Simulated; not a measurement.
## Run report: C16H (charge +1), geometry relaxation (part 3 of 3)

C16H (defect cell, 17 atoms in the cell, total charge +1); DFT PBE-D3(BJ), scalar-relativistic, plane waves, PAW, no spin polarisation; cutoff 420 eV, 3×3×3 k-mesh, Gaussian smearing of 0.02 eV. It belongs to a series of runs on one base structure; here: end point B relaxed.

Geometry of the input (Å; fractional positions):
```
0.0000  3.5700  3.5700
3.5700  0.0000  3.5700
3.5700  3.5700  0.0000
C  0.0000  0.0000  0.0000
C  0.1250  0.1250  0.1250
C  -0.0000  0.0000  0.5000
C  0.1250  0.1250  0.6250
C  -0.0000  0.5000  0.0000
C  0.1250  0.6250  0.1250
C  -0.0000  0.5000  0.5000
C  0.1250  0.6250  0.6250
C  0.5000  -0.0000  0.0000
C  0.6250  0.1250  0.1250
C  0.5000  0.0000  0.5000
C  0.6250  0.1250  0.6250
C  0.5000  0.5000  0.0000
C  0.6250  0.6250  0.1250
C  0.5000  0.5000  0.5000
C  0.6250  0.6250  0.6250
H  0.2386  0.2608  0.7537
```

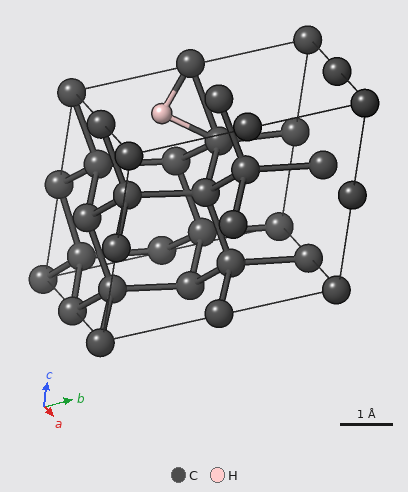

Figure 1. The geometry at step 7 of the log (ball-and-stick view of the cell of the calculation, seen slightly off an axis).

**Trajectory as extended XYZ, continued**
```
17
Lattice="0.0000 3.5700 3.5700 3.5700 0.0000 3.5700 3.5700 3.5700 0.0000" Properties=species:S:1:pos:R:3:forces:R:3 step=3 energy=-4041.19167
C    -0.0044    0.0029   -0.0221   -0.0188  -0.0049   0.0725
C     0.8975    0.9073    0.8812   -0.1573   0.0503   0.0293
C     1.7898    1.7825   -0.0004    0.0642  -0.0344  -0.0149
C     2.6638    2.6727    0.8848   -0.0796   0.0760   0.0294
C     1.8067    0.0026    1.7858   -0.0637   0.0247  -0.0169
C     2.6694    0.8991    2.6828    0.0338  -0.0339  -0.0274
C     3.5656    1.7629    1.7861   -0.0373   0.0633  -0.0256
C     4.4708    2.6659    2.6929   -0.1891   0.1044  -0.0006
C    -0.0035    1.8085    1.7848   -0.0222  -0.0897   0.0161
C     0.8922    2.6764    2.6805   -0.0487   0.0518  -0.0497
C     1.7610    3.5718    1.7851    0.1051   0.0097   0.0069
C     2.6689    4.4686    2.6810   -0.0572   0.0250  -0.0043
C     1.7798    1.7878    3.5708   -0.0117   0.0063  -0.0016
C     2.6702    2.6749    4.4586    0.0413   0.0376   0.0451
C     3.5664    3.5715    3.5935   -0.0379   0.0343  -0.0746
C     4.4631    4.4675    4.4594   -0.0412  -0.0478   0.0514
H     3.6642    3.5193    1.7777    0.5199  -0.2724  -0.0349
17
Lattice="0.0000 3.5700 3.5700 3.5700 0.0000 3.5700 3.5700 3.5700 0.0000" Properties=species:S:1:pos:R:3:forces:R:3 step=4 energy=-4041.28531
C    -0.0127    0.0070   -0.0313   -0.0492  -0.0537   0.6217
C     0.8944    0.9190    0.8750   -0.6530  -0.0766   0.2467
C     1.7855    1.7848   -0.0003    0.2544  -0.1313  -0.0348
C     2.6499    2.6727    0.8803    0.1294   0.4131   0.3046
C     1.8130    0.0075    1.7860   -0.4993   0.1384  -0.1437
C     2.6614    0.9038    2.6845    0.0642  -0.0335   0.0443
C     3.5567    1.7550    1.7862   -0.1768   0.5353  -0.1700
C     4.4689    2.6629    2.7018   -0.7743   0.4337  -0.1121
C    -0.0116    1.8202    1.7857   -0.0409  -0.6786   0.0526
C     0.8836    2.6819    2.6791   -0.0872   0.1163  -0.1089
C     1.7475    3.5760    1.7858    0.7051   0.0021   0.0102
C     2.6576    4.4760    2.6844    0.2189  -0.2437  -0.2685
C     1.7704    1.7929    3.5719   -0.0302   0.0137  -0.0197
C     2.6636    2.6786    4.4594    0.0986   0.0090   0.0809
C     3.5578    3.5763    3.6037   -0.1357   0.1361  -0.6034
C     4.4553    4.4700    4.4611   -0.0295  -0.1119   0.1237
H     3.7803    3.4577    1.7695    1.0056  -0.4682  -0.0238
17
Lattice="0.0000 3.5700 3.5700 3.5700 0.0000 3.5700 3.5700 3.5700 0.0000" Properties=species:S:1:pos:R:3:forces:R:3 step=5 energy=-4041.46498
C    -0.0231    0.0112   -0.0362   -0.0434  -0.0610   0.9925
C     0.8864    0.9304    0.8694   -0.9647  -0.1050   0.2538
C     1.7811    1.7869   -0.0009    0.3177  -0.1255  -0.0648
C     2.6359    2.6760    0.8774    0.3750   0.5649   0.4543
C     1.8156    0.0144    1.7842   -0.6884   0.3239  -0.3526
C     2.6513    0.9101    2.6876    0.1013  -0.0833   0.0670
C     3.5444    1.7513    1.7841   -0.3043   0.8013  -0.2682
C     4.4624    2.6624    2.7091   -1.2722   0.4114   0.1500
C    -0.0215    1.8273    1.7867    0.0343  -1.0383   0.0166
C     0.8735    2.6879    2.6773   -0.1410   0.1724  -0.1372
C     1.7376    3.5805    1.7864    1.0174  -0.0484  -0.0190
C     2.6472    4.4814    2.6847    0.4620  -0.4448  -0.4193
C     1.7589    1.7987    3.5727   -0.0365   0.0130  -0.0381
C     2.6558    2.6815    4.4592    0.1151   0.0254   0.1513
C     3.5464    3.5831    3.6093   -0.1006   0.1089  -0.9252
C     4.4466    4.4726    4.4625   -0.0721  -0.1375   0.1948
H     3.9230    3.3867    1.7692    1.2004  -0.3774  -0.0560
17
Lattice="0.0000 3.5700 3.5700 3.5700 0.0000 3.5700 3.5700 3.5700 0.0000" Properties=species:S:1:pos:R:3:forces:R:3 step=6 energy=-4041.65115
C    -0.0314    0.0138   -0.0332   -0.0294  -0.0368   0.8923
C     0.8749    0.9385    0.8643   -0.8775  -0.1053   0.1784
C     1.7796    1.7874   -0.0019    0.2540   0.0099  -0.1589
C     2.6299    2.6809    0.8776    0.4580   0.4508   0.4841
C     1.8119    0.0222    1.7798   -0.4565   0.3885  -0.4348
C     2.6423    0.9141    2.6912    0.0718  -0.1180   0.0149
C     3.5317    1.7529    1.7816   -0.2394   0.7669  -0.1624
C     4.4511    2.6621    2.7164   -1.4198   0.0194   0.5403
C    -0.0276    1.8251    1.7868    0.0624  -0.9127  -0.0104
C     0.8656    2.6919    2.6761   -0.1152   0.1467  -0.1079
C     1.7369    3.5816    1.7865    0.8590  -0.0453  -0.0341
C     2.6450    4.4800    2.6816    0.4348  -0.4347  -0.3584
C     1.7489    1.8021    3.5740   -0.0307   0.0046  -0.0357
C     2.6493    2.6824    4.4599    0.0687   0.0614   0.1702
C     3.5375    3.5866    3.6088    0.0306  -0.0092  -0.9078
C     4.4395    4.4733    4.4652   -0.1066  -0.1066   0.1875
H     4.0364    3.3474    1.7679    1.0355  -0.0796  -0.2573
17
Lattice="0.0000 3.5700 3.5700 3.5700 0.0000 3.5700 3.5700 3.5700 0.0000" Properties=species:S:1:pos:R:3:forces:R:3 step=7 energy=-4041.91909
C    -0.0438    0.0148   -0.0135   -0.0376   0.0374  -0.1877
C     0.8447    0.9512    0.8526   -0.0392  -0.0028   0.0203
C     1.7818    1.7885   -0.0053   -0.1200   0.3413  -0.2592
C     2.6350    2.6913    0.8886    0.0470  -0.0948   0.1871
C     1.7938    0.0417    1.7646    1.2843   0.1926  -0.0832
C     2.6257    0.9148    2.6992   -0.2238  -0.0749  -0.1675
C     3.5055    1.7644    1.7817    0.3181   0.2295   0.4531
C     4.4038    2.6538    2.7465   -0.8248  -0.6417   0.1802
C    -0.0338    1.8055    1.7867   -0.0459   0.1670   0.0105
C     0.8550    2.6964    2.6752    0.0686  -0.0760   0.0643
C     1.7524    3.5789    1.7877   -0.1938   0.0640  -0.0018
C     2.6539    4.4661    2.6720   -0.1236   0.0148   0.0344
C     1.7325    1.8040    3.5788   -0.0382  -0.0235   0.0391
C     2.6377    2.6819    4.4657   -0.1233   0.1251   0.0527
C     3.5240    3.5870    3.5995    0.2665  -0.2060  -0.1871
C     4.4270    4.4708    4.4759   -0.0576   0.0436  -0.0086
H     4.2264    3.3311    1.7266   -0.1565  -0.0956  -0.1464
17
Lattice="0.0000 3.5700 3.5700 3.5700 0.0000 3.5700 3.5700 3.5700 0.0000" Properties=species:S:1:pos:R:3:forces:R:3 step=8 energy=-4041.97508
C    -0.0446    0.0176   -0.0066    0.0205   0.0624  -0.0254
C     0.8544    0.9567    0.8539   -0.0243   0.1553  -0.1846
C     1.7650    1.8179   -0.0244    0.1930  -0.2842   0.3272
C     2.6295    2.7030    0.8935   -0.0458  -0.0685   0.0093
C     1.8309    0.0910    1.7148    0.3255   0.1548  -0.1072
C     2.6088    0.9046    2.6991    0.2907   0.2351   0.1712
C     3.4933    1.7665    1.7933   -0.1822  -0.1077  -0.0258
C     4.3450    2.6235    2.7676   -0.1577  -0.1671   0.2873
C    -0.0341    1.8118    1.7869    0.0356   0.0297  -0.0640
C     0.8491    2.6996    2.6795    0.0052   0.0209  -0.0096
C     1.7422    3.5885    1.7872   -0.0056  -0.0178   0.0255
C     2.6435    4.4796    2.6628   -0.0324  -0.0221   0.0589
C     1.7218    1.8070    3.5815    0.0622   0.0428  -0.0493
C     2.6387    2.6929    4.4640    0.0910  -0.0995  -0.1779
C     3.5210    3.5916    3.5870   -0.1729   0.0784   0.0497
C     4.4191    4.4766    4.4755   -0.0818  -0.0397   0.0373
H     4.3379    3.2139    1.7670   -0.3213   0.0271  -0.3225
17
Lattice="0.0000 3.5700 3.5700 3.5700 0.0000 3.5700 3.5700 3.5700 0.0000" Properties=species:S:1:pos:R:3:forces:R:3 step=9 energy=-4041.98660
C    -0.0443    0.0246   -0.0017   -0.0033   0.0305  -0.0044
C     0.8551    0.9582    0.8676   -0.0501   0.0734  -0.1416
C     1.7626    1.8149   -0.0129    0.1255  -0.1000   0.1043
C     2.6237    2.7064    0.8966    0.0028  -0.0098   0.0043
C     1.8232    0.0884    1.7314   -0.0714  -0.0151  -0.0493
C     2.6154    0.9155    2.7068    0.0909   0.0699   0.1127
C     3.4916    1.7712    1.7943   -0.1891  -0.1672   0.0107
C     4.3599    2.6444    2.7684   -0.0603   0.0571  -0.0027
C    -0.0340    1.8182    1.7916    0.0256  -0.0130  -0.0223
C     0.8493    2.7056    2.6841    0.0198   0.0338  -0.0220
C     1.7396    3.5947    1.7914    0.0170  -0.0226   0.0219
C     2.6412    4.4865    2.6680    0.0255  -0.0507   0.0061
C     1.7276    1.8150    3.5844   -0.0118   0.0420   0.0300
C     2.6463    2.7016    4.4654   -0.0067  -0.0698  -0.0773
C     3.5218    3.6014    3.5863   -0.0444   0.0324  -0.0116
C     4.4180    4.4820    4.4770    0.0073   0.0371   0.0373
H     4.3247    3.1137    1.6840    0.1229   0.0722   0.0040
17
Lattice="0.0000 3.5700 3.5700 3.5700 0.0000 3.5700 3.5700 3.5700 0.0000" Properties=species:S:1:pos:R:3:forces:R:3 step=10 energy=-4041.99029
C    -0.0446    0.0231   -0.0028   -0.0021   0.0102   0.0066
C     0.8550    0.9602    0.8598    0.0023  -0.0029  -0.0005
C     1.7668    1.8134   -0.0145   -0.0022   0.0035   0.0067
C     2.6251    2.7042    0.8974    0.0050  -0.0094   0.0010
C     1.8278    0.0924    1.7236   -0.0180  -0.0236   0.0025
C     2.6133    0.9137    2.7089    0.0068  -0.0047   0.0064
C     3.4874    1.7667    1.7971   -0.0039   0.0046  -0.0034
C     4.3518    2.6352    2.7702    0.0078   0.0206  -0.0197
C    -0.0332    1.8168    1.7882   -0.0045  -0.0003  -0.0079
C     0.8486    2.7048    2.6821    0.0065   0.0019   0.0005
C     1.7401    3.5925    1.7907    0.0004  -0.0022   0.0029
C     2.6432    4.4832    2.6658    0.0028   0.0021   0.0017
C     1.7238    1.8142    3.5852    0.0044  -0.0023   0.0016
C     2.6441    2.6989    4.4625    0.0027  -0.0080  -0.0024
C     3.5208    3.5987    3.5856   -0.0061   0.0095   0.0047
C     4.4161    4.4806    4.4788   -0.0019  -0.0014  -0.0025
H     4.3357    3.1437    1.7040    0.0006   0.0027   0.0016
17
Lattice="0.0000 3.5700 3.5700 3.5700 0.0000 3.5700 3.5700 3.5700 0.0000" Properties=species:S:1:pos:R:3:forces:R:3 step=11 energy=-4041.99029
C    -0.0446    0.0231   -0.0028   -0.0021   0.0103   0.0066
C     0.8550    0.9602    0.8598    0.0025  -0.0029  -0.0007
C     1.7668    1.8134   -0.0145   -0.0023   0.0033   0.0069
C     2.6251    2.7042    0.8974    0.0049  -0.0095   0.0011
C     1.8278    0.0924    1.7236   -0.0181  -0.0234   0.0023
C     2.6133    0.9137    2.7089    0.0070  -0.0046   0.0063
C     3.4874    1.7667    1.7971   -0.0040   0.0046  -0.0031
C     4.3518    2.6352    2.7702    0.0073   0.0204  -0.0196
C    -0.0332    1.8168    1.7882   -0.0044  -0.0003  -0.0079
C     0.8486    2.7048    2.6821    0.0066   0.0020   0.0005
C     1.7401    3.5925    1.7907    0.0004  -0.0023   0.0029
C     2.6432    4.4832    2.6658    0.0028   0.0019   0.0018
C     1.7238    1.8142    3.5852    0.0045  -0.0023   0.0016
C     2.6441    2.6989    4.4625    0.0027  -0.0079  -0.0026
C     3.5208    3.5987    3.5856   -0.0062   0.0094   0.0046
C     4.4161    4.4806    4.4788   -0.0019  -0.0015  -0.0024
H     4.3357    3.1437    1.7040    0.0005   0.0027   0.0017
```

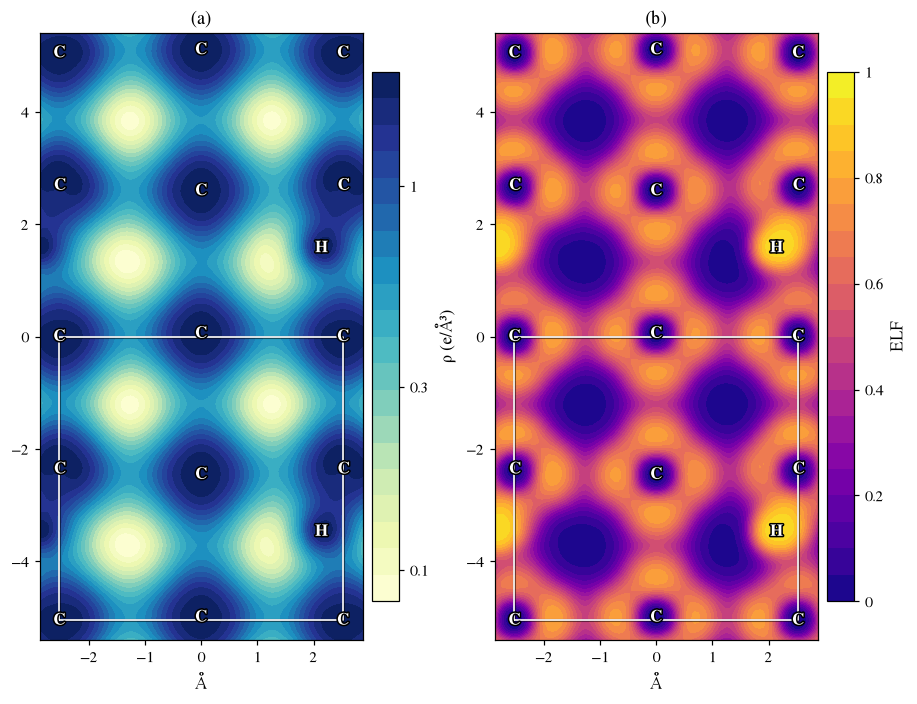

Figure 2. (a) valence charge density (pseudo); (b) electron localisation function on the (011) plane of the calculation cell. C–H (1.18 Å): ρ at the midpoint is about 1.4 e/Å³; the ELF climbs to about 0.95 towards the hydrogen, as it does in any bond to H (a covalent bond by its length). Away from the nuclei the density in this plane falls to 0.08 e/Å³ at its lowest. In a PAW calculation such maps are meaningful between the atoms, not at the nuclei.

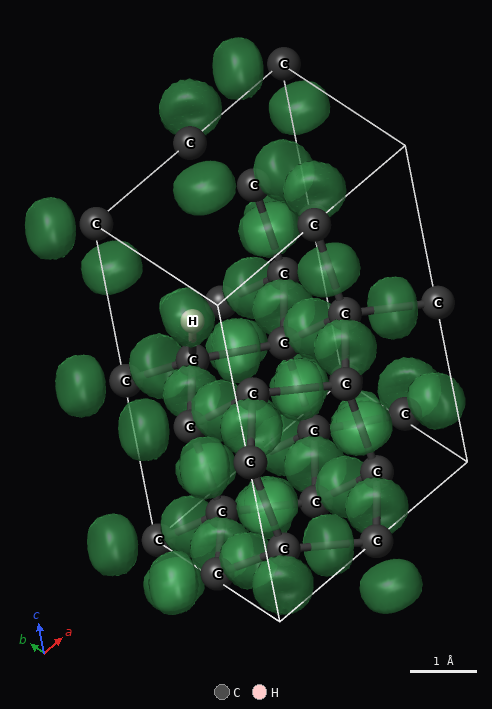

Figure 3. Isosurface of the ELF at 0.75 (green), seen slightly off an axis. Core shells and regions of very low density are left out. Sticks mark near contacts. The outline is the calculation cell.

**Key numbers**

| quantity | value |
| --- | --- |
| outcome | converged |
| electrons treated | 64 |
| free energy | −4041.9903 eV |
| Fermi energy | 14.766 eV |
| gap on the k-point mesh | 2.54 eV |
| final volume | 91.00 Å³ |
| largest force (length of the vector) at the end | 0.030 eV/Å |
| wall time | 40 s |
| peak memory | 0.42 GiB |

Hardware used: one thread of Intel Xeon Platinum 8488C (Sapphire Rapids). The host was shared with other jobs. The program was a development build.
